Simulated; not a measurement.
# CdSe (Pm-3m): a series of runs

One crystal, CdSe, is run at these levels: PBE; tasks: relaxation of cell and atoms.

Program: an electronic-structure code. These are calculated values, not measurements. Logs are shortened: lines on timing, memory, paths and dates and some standing lists are left out, and cuts for length are marked.

### 1 The crystal as given

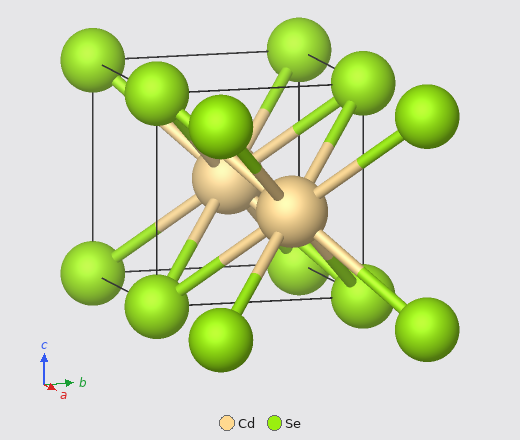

The structure, seen slightly off an axis (cadmium orange, selenium green).

The cell was built by a generator and needn't be a form met in nature.

### 2 Relaxation of cell and atoms, PBE, target pressure 10 GPa, at which the enthalpy is minimised

Contents of input.yaml:

```yaml
crystal:
  lattice:
    - [3.55686, 0.0, 0.0]
    - [0.0, 3.55686, 0.0]
    - [0.0, 0.0, 3.55686]
  atoms:
    - { symbol: Cd, position: [0.5, 0.5, 0.5] }
    - { symbol: Se, position: [0.0, 0.0, 0.0] }
hamiltonian:
  xc: pbe
  pseudopotentials: { kind: paw }
kpoints:
  mp_grid: { grid: [8, 8, 8] }
scf:
  occupations: { method: fermi_dirac, width: 0.05 }
output:
  forces: true
  stress: true
  eigenvalues: true
relax:
  f_tol: 0.01
  max_steps: 40
  cell: { stress_tol: 0.05, p_target: 10.0 }
```

Potentials or basis: built-in PAW.

Command:

```bash
$ dft run input.yaml --threads 2 --pin off --max-ram 5632MiB --backend cpu --events-out ev --progress --plain --runs-dir out
```

Log:

```text
Warning: RAYON_NUM_THREADS=2 ignored (pool sized by the plan → 2); use --threads N
Engine: dft, aarch64-unknown-linux-gnu
Pseudopotentials: kind: paw
Pseudopotential: Cd, paw, valence charge 20, recommended cutoff 420 eV (normal), Cd.paw
Pseudopotential: Se, paw, valence charge 16, recommended cutoff 420 eV (normal), Se.paw
Functional definition: PBE
  parameter kappa = 0.804
  parameter beta = 0.06672455060314922
  exchange = pbe_x(kappa = kappa, mu = beta*pi^2/3)
  correlation = pbe_c(beta = beta)
Crystal: 2 atoms, lattice volume = 44.999 Å³
Basis set: ecut = 420 eV, 895 PW (Γ), exchange–correlation on 48×48×48 points (8 copies of the dense FFT grid, shifted against one another)
Bands: 22, of which v1, the nominal top of the filled ones, is band 18 counted from 1 (17 counted from 0)
Symmetry: 48 space group operations
Space group: Pm-3m (ITA 221), of the structure as read, at distance tolerance 3.6e-5 Å
k-points: 35 of 512
Non-local potential: Cd, projectors of the file, l = 0: 3, l = 1: 2, l = 2: 2, l = 3: 1
Non-local potential: Se, projectors of the file, l = 0: 2, l = 1: 2, l = 2: 3, l = 3: 1
PAW form: soft (Blöchl's): semilocal exchange-correlation on the pseudo side does not see the compensation charge
PAW one-centre angular grid: Cd, 590 points (default); XC on 64 Gauss nodes
PAW one-centre angular grid: Se, 590 points (default); XC on 64 Gauss nodes
Initial density: superposition of atomic densities (neutral atoms: chi_scale 0, normalization atom), corrected by the library's trained network
Initial wavefunctions: pseudopotential atomic-orbital guess
Functional: x = pbe(κ = 0.804, μ = 0.2195149727645171), c = pbe(β = 0.06672455060314922)
SCF iter   1: F=—  HF=-13723.599929 eV  |F-HF|=—  |Δ(HF+E_count)|=         —  Δρ=2.55e-3  dr2=5.76e-3  ethr=1.77e-3  ⟨swp⟩=5.7  Hψ=3204  notcnv=0
preconditioner: auto → Kerker (q_TF=auto, 2.629 Å⁻¹)  [metal: Δε(μ)=0.051 eV  Ē_g=11.913 eV  σ=0.050 eV  W_gap=0.24  n_scr=18 (ndim 8)  ℏωp=23.5 eV  f_vac=0.000  D(μ)=1.68/eV (n_scr^D=18)]
SCF iter   2: F=—  HF=-13723.599430 eV  |F-HF|=—  |Δ(HF+E_count)|=   4.99e-4  Δρ=1.07e-3  dr2=1.03e-3  ethr=1.60e-5  ⟨swp⟩=1.9  Hψ=1100  notcnv=0
SCF iter   3: F=—  HF=-13723.599259 eV  |F-HF|=—  |Δ(HF+E_count)|=   1.71e-4  Δρ=3.30e-4  dr2=9.40e-5  ethr=2.87e-6  ⟨swp⟩=2.1  Hψ=1172  notcnv=0
SCF iter   4: F=—  HF=-13723.599173 eV  |F-HF|=—  |Δ(HF+E_count)|=   8.64e-5  Δρ=1.58e-4  dr2=7.04e-6  ethr=2.61e-7  ⟨swp⟩=2.0  Hψ=897  notcnv=0
SCF iter   5: F=—  HF=-13723.599176 eV  |F-HF|=—  |Δ(HF+E_count)|=   2.76e-6  Δρ=3.13e-5  dr2=3.70e-7  ethr=1.95e-8  ⟨swp⟩=2.1  Hψ=898  notcnv=0
SCF iter   6: F=-13723.599176 eV  HF=-13723.599176 eV  |F-HF|=2.54e-8  |Δ(HF+E_count)|=   2.14e-7  Δρ=1.36e-5  dr2=5.74e-8  ethr=2.78e-10  ⟨swp⟩=5.0  Hψ=3389  notcnv=0
SCF 1 converged in 6 iterations: F = -13723.599176 eV  dr2 = 5.74e-8
relax step   1: F+E_penalty+E_count = -13723.59917575 eV  Δ(F+E_penalty+E_count) = +0.000e0 eV  max|allowed force component| = 4.280e-29 eV/Å  Δτ_max = 0.0000 Å  P = +0.019 GPa  Ω = 44.999 Å³  (6 SCF iters, dr2 threshold 1.00e-7 eV, accepted)
Crystal: 2 atoms, lattice volume = 38.733 Å³
Basis set: ecut = 420 eV, 739 PW (Γ), exchange–correlation on 48×48×48 points (8 copies of the dense FFT grid, shifted against one another)
Initial density: handed on by an earlier stage of this run
Initial wavefunctions: those handed on with the density
iter 1 solved again at ethr=8.48e-5 eV; its pass at ethr=3.10e-3 eV (dr2=3.05e-2 eV) is discarded
SCF iter   1: F=—  HF=-13723.401443 eV  |F-HF|=—  |Δ(HF+E_count)|=         —  Δρ=6.15e-3  dr2=3.03e-2  ethr=8.48e-5  ⟨swp⟩=1.0  Hψ=4488  notcnv=0
preconditioner: auto → Kerker (q_TF=auto, 2.695 Å⁻¹)  [metal: Δε(μ)=0.111 eV  Ē_g=12.745 eV  σ=0.050 eV  W_gap=0.47  n_scr=18 (ndim 8)  ℏωp=25.3 eV  f_vac=0.000  D(μ)=1.37/eV (n_scr^D=6)]
SCF iter   2: F=—  HF=-13723.394481 eV  |F-HF|=—  |Δ(HF+E_count)|=   6.96e-3  Δρ=3.20e-3  dr2=6.60e-3  ethr=8.42e-5  ⟨swp⟩=2.0  Hψ=903  notcnv=0
[... 15 lines left out ...]
SCF iter   5: F=-13723.462303 eV  HF=-13723.462303 eV  |F-HF|=4.19e-8  |Δ(HF+E_count)|=   1.21e-7  Δρ=2.44e-5  dr2=1.81e-7  ethr=5.56e-10  ⟨swp⟩=2.9  Hψ=2936  notcnv=0
SCF 3 converged in 5 iterations: F = -13723.462303 eV  dr2 = 1.81e-7
relax step   3: F+E_penalty+E_count = -13723.46230265 eV  Δ(F+E_penalty+E_count) = -6.987e-2 eV  max|allowed force component| = 8.283e-30 eV/Å  Δτ_max = 0.0000 Å  P = +9.516 GPa  Ω = 39.767 Å³  energy of the carried Pulay correction = +1.356e-3 eV  (5 SCF iters, dr2 threshold 2.00e-7 eV, accepted)
Crystal: 2 atoms, lattice volume = 39.583 Å³
iter 1 solved again at ethr=1.55e-7 eV; its pass at ethr=3.10e-3 eV (dr2=5.59e-5 eV) is discarded
SCF iter   1: F=—  HF=-13723.451178 eV  |F-HF|=—  |Δ(HF+E_count)|=         —  Δρ=2.07e-4  dr2=3.73e-5  ethr=1.55e-7  ⟨swp⟩=2.0  Hψ=3959  notcnv=0
preconditioner: auto → Kerker (q_TF=auto, 2.685 Å⁻¹)  [metal: Δε(μ)=0.069 eV  Ē_g=12.546 eV  σ=0.050 eV  W_gap=0.33  n_scr=18 (ndim 8)  ℏωp=25.0 eV  f_vac=0.000  D(μ)=1.60/eV (n_scr^D=18)]
SCF iter   2: F=—  HF=-13723.451161 eV  |F-HF|=—  |Δ(HF+E_count)|=   1.68e-5  Δρ=9.81e-5  dr2=6.93e-6  ethr=1.04e-7  ⟨swp⟩=1.2  Hψ=784  notcnv=0
SCF iter   3: F=—  HF=-13723.451159 eV  |F-HF|=—  |Δ(HF+E_count)|=   2.30e-6  Δρ=3.42e-5  dr2=3.91e-7  ethr=1.92e-8  ⟨swp⟩=2.7  Hψ=1202  notcnv=0
SCF iter   4: F=-13723.451158 eV  HF=-13723.451158 eV  |F-HF|=1.65e-8  |Δ(HF+E_count)|=   1.30e-7  Δρ=1.40e-5  dr2=4.46e-8  ethr=5.56e-10  ⟨swp⟩=5.0  Hψ=3007  notcnv=0
SCF 4 converged in 4 iterations: F = -13723.451158 eV  dr2 = 4.46e-8
relax step   4: F+E_penalty+E_count = -13723.45115847 eV  Δ(F+E_penalty+E_count) = +1.114e-2 eV  max|allowed force component| = 2.511e-29 eV/Å  Δτ_max = 0.0000 Å  P = +9.984 GPa  Ω = 39.583 Å³  energy of the carried Pulay correction = +1.409e-3 eV  (4 SCF iters, dr2 threshold 2.00e-7 eV, accepted)
Initial wavefunctions: pseudopotential atomic-orbital guess (no wavefunctions were taken with the density)
iter 1 solved again at ethr=1.87e-8 eV; its pass at ethr=3.10e-3 eV (dr2=6.73e-6 eV) is discarded
SCF iter   1: F=—  HF=-13723.449766 eV  |F-HF|=—  |Δ(HF+E_count)|=         —  Δρ=2.73e-4  dr2=4.67e-6  ethr=1.87e-8  ⟨swp⟩=3.1  Hψ=5305  notcnv=0
preconditioner: auto → Kerker (q_TF=auto, 2.685 Å⁻¹)  [metal: Δε(μ)=0.065 eV  Ē_g=12.544 eV  σ=0.050 eV  W_gap=0.31  n_scr=18 (ndim 8)  ℏωp=25.0 eV  f_vac=0.000  D(μ)=1.61/eV (n_scr^D=18)]
SCF iter   2: F=—  HF=-13723.449757 eV  |F-HF|=—  |Δ(HF+E_count)|=   9.21e-6  Δρ=1.34e-4  dr2=1.25e-6  ethr=1.30e-8  ⟨swp⟩=2.0  Hψ=1284  notcnv=0
SCF iter   3: F=—  HF=-13723.449773 eV  |F-HF|=—  |Δ(HF+E_count)|=   1.65e-5  Δρ=3.95e-5  dr2=1.88e-7  ethr=3.47e-9  ⟨swp⟩=2.1  Hψ=1009  notcnv=0
SCF iter   4: F=—  HF=-13723.449774 eV  |F-HF|=—  |Δ(HF+E_count)|=   5.93e-8  Δρ=4.90e-6  dr2=6.51e-9  ethr=5.22e-10  ⟨swp⟩=2.0  Hψ=1003  notcnv=0
SCF iter   5: F=—  HF=-13723.449774 eV  |F-HF|=—  |Δ(HF+E_count)|=   1.64e-9  Δρ=1.81e-6  dr2=5.92e-10  ethr=1.81e-11  ⟨swp⟩=2.0  Hψ=1256  notcnv=0
SCF iter   6: F=—  HF=-13723.449774 eV  |F-HF|=—  |Δ(HF+E_count)|=  2.55e-10  Δρ=2.70e-7  dr2=2.64e-11  ethr=1.64e-12  ⟨swp⟩=2.8  Hψ=1582  notcnv=0
SCF iter   7: F=-13723.449774 eV  HF=-13723.449774 eV  |F-HF|=1.82e-12  |Δ(HF+E_count)|=  1.09e-11  Δρ=5.77e-8  dr2=1.18e-12  ethr=1.00e-12  ⟨swp⟩=4.5  Hψ=2802  notcnv=0
SCF 5 converged in 7 iterations: F = -13723.449774 eV  dr2 = 1.18e-12
relax step   5: F+E_penalty+E_count = -13723.44977350 eV  Δ(F+E_penalty+E_count) = +1.385e-3 eV  max|allowed force component| = 1.630e-29 eV/Å  Δτ_max = 0.0000 Å  P = +9.976 GPa  Ω = 39.583 Å³  stress off target by 2.38e-2 GPa  SCF on the basis re-selected at this cell (its energy is not comparable with the rows above)  (7 SCF iters)
basis re-selected at this cell: Δ(F+E_penalty+E_count) = +1.385e-3 eV, ΔP = -0.008 GPa vs the last step (what re-selecting the basis moved, of the pressure what is left beyond the Pulay correction that the steps carried, after the strain that the cell walked since its last selection, with what the two solves' SCF thresholds leave and, on support functions, any second-order correction that the steps lacked; it is no measure of the basis error at this ecutwfc). This SCF's stress stands 2.38e-2 GPa from its target on what of the cell is left free (relax.cell.stress_tol is 5.00e-2 GPa) and its largest allowed force component is 1.63e-29 eV/Å (relax.f_tol is 1.00e-2 eV/Å): within both
SCF converged after 7 iterations
Free energy (F): -13723.449774 eV
Harris-Foulkes:  -13723.449774 eV  (|F-HF|=1.82e-12)
Internal energy: -13723.437026 eV  (E = F + TS)
E sigma→0 (E₀):  -13723.443400 eV
Entropy (-TS):   -0.012747 eV (-6.374 meV/atom)
Fermi energy:    13.798201 eV
--- Per-component energies (eV) ---
  E_band       = -698.406560
  E_kinetic    = 626.005015
  E_local      = -4869.313570  (includes V_loc(G=0)·N_el)
  E_nonlocal   = -561.569186
  E_hartree    = 2374.983965
  E_xc         = -282.041978
  E_vxc        = -321.324347  (∫ρ·V_xc dr)
  E_paw        = -5995.111709  (= ΣΔE_a)
  E_vpaw       = -322.171862  (= ΣTr[D̂ρ^β])
  E_aug_tail   = -0.000616  (compensation charges beyond the density's cutoff)
  E_ewald      = -5016.388946
  E_smearing   = -0.012747  (= −TS)
  E_closure    = 0.000000  (closes the sum)
  Σ components = -13723.449774   (vs F -13723.449774, Δ=0.00e0)
--- Forces (eV/Å), atoms counted from 1 ---
  atom   1  Cd    -0.00000000     0.00000000     0.00000000
  atom   2  Se     0.00000000     0.00000000     0.00000000
  max |Σ_I F_I| component: 3.47e-29 eV/Å
--- Stress (GPa, compression-positive) ---
        9.976188      -0.000000       0.000000
       -0.000000       9.976188       0.000000
        0.000000       0.000000       9.976188
  P = ⅓ Tr σ = 9.9762 GPa (99.762 kbar)
--- Band table (eV; the first three rows and the last of 35) ---
  k-point 0: bands = ["-88.8965", "-49.9654", "-49.9654", "-49.9654", "-33.7842", "-33.7842", "-33.7829", "-33.7829", "-33.7829", "-0.6824", "4.7416", "4.7416", "5.3215", "5.3215", "5.3215", "12.3768", "12.3768", "12.3768", "12.6287", "19.8624", "19.8624", "25.5307"]
  k-point 1: bands = ["-88.8965", "-49.9662", "-49.9653", "-49.9653", "-33.7842", "-33.7838", "-33.7830", "-33.7830", "-33.7829", "-0.5495", "4.7519", "4.7861", "5.2746", "5.2746", "5.3250", "10.6188", "12.5669", "12.5669", "14.0303", "19.9342", "20.5544", "24.4767"]
  k-point 2: bands = ["-88.8964", "-49.9682", "-49.9652", "-49.9652", "-33.7842", "-33.7832", "-33.7832", "-33.7829", "-33.7829", "-0.1894", "4.7767", "4.8647", "5.1662", "5.1662", "5.3336", "8.8540", "13.0676", "13.0676", "15.1207", "20.1324", "20.9507", "22.6300"]
  k-point 34: bands = ["-88.8959", "-49.9702", "-49.9702", "-49.9702", "-33.7841", "-33.7841", "-33.7841", "-33.7801", "-33.7801", "2.0938", "4.5173", "4.5173", "4.5173", "5.5520", "5.5520", "11.4050", "11.4050", "11.4050", "14.8927", "14.8927", "14.8927", "15.9271"]
--- Relaxed structure (4 steps of the walk, 4 accepted, 1 SCFs on fresh bases) ---
  F+E_penalty+E_count = -13723.44977350 eV   max|allowed force component| = 1.630e-29 eV/Å   (the final SCF, on the basis selected at the relaxed cell)
  cell:  # Å, volume = 39.5833 Å³
    - [3.4080338826782546, 1.348150961071065e-33, 2.0543252740130515e-33]
    - [1.348150961071065e-33, 3.4080338826782546, 0.0]
    - [2.182720603638867e-33, 0.0, 3.408033882678255]
  atoms:
    - { symbol: Cd, position: [0.49999999999999994, 0.49999999999999994, 0.5] }
    - { symbol: Se, position: [-1.4890401497572352e-34, 1.6472184286297693e-83, -3.077895743025487e-48] }
```

Run time: 5.4 s. Hardware: 2 threads of Arm Neoverse V1, shared host; peak memory 0.34 GiB.

Results:

* Free energy: -13723.4498 eV
* Relaxed volume: 19.79 Å³/atom
* Relaxed cell: a = 3.408 Å, b = 3.408 Å, c = 3.408 Å, α = 90.00°, β = 90.00°, γ = 90.00°
* Space group after relaxing: Pm-3m (No. 221)
* Energy change on relaxing (the enthalpy is what falls): +74.7 meV/atom
* Ionic steps: 5
* Pressure after relaxing: 10.0 GPa
* Band gap on the k mesh: none (metal or under the smearing width)

The path:
```csv
step,energy change (eV),largest force (eV/Å),volume (Å³)
1,0.0000,0.0000,45.00
2,0.2067,0.0000,38.73
3,0.1369,0.0000,39.77
4,0.1480,0.0000,39.58
5,0.1494,0.0000,39.58
```

Final structure:
```
Cd Se
1.0
     3.40803    0.00000    0.00000
     0.00000    3.40803    0.00000
     0.00000    0.00000    3.40803
Cd Se
1 1
Direct
  0.50000 0.50000 0.50000
  0.00000 0.00000 0.00000
```

Caveat: the plane-wave basis is chosen anew once the cell has moved, so the energies of steps on either side of that aren't comparable. PBE usually gives volumes a little too large and moduli too small.

(Part 1 of 2 ends here.)
